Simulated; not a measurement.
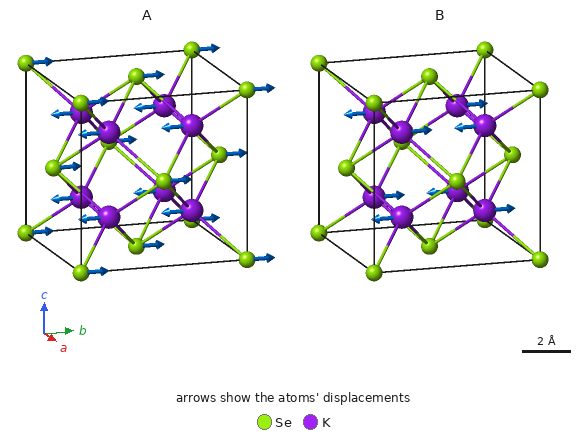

Modes of solid K₂Se (a generated structure) at a fixed volume, space group Fm-3m (No. 225), at the zone centre (one member of each degenerate set). Displacements are drawn as blue arrows; their common scale and sign are arbitrary. Style: ball-and-stick. Shown: the conventional cell (4 times the calculation's cell), slightly off an axis. Lengths and directions refer to the drawn axes.

Method: DFT PBEsol, scalar-relativistic, plane waves, PAW.

Frequencies are those without the non-analytic (LO–TO) term.

> Which are infrared-active and which Raman-active?

A is T₁u, infrared-active by symmetry (153 cm⁻¹). B is T₂g, Raman-active by symmetry (141 cm⁻¹). The crystal has a centre of inversion, so no mode is both.

Cost: the PBEsol phonon run behind this needed 81 s of wall time on one thread (processor not recorded). The program was a development build.
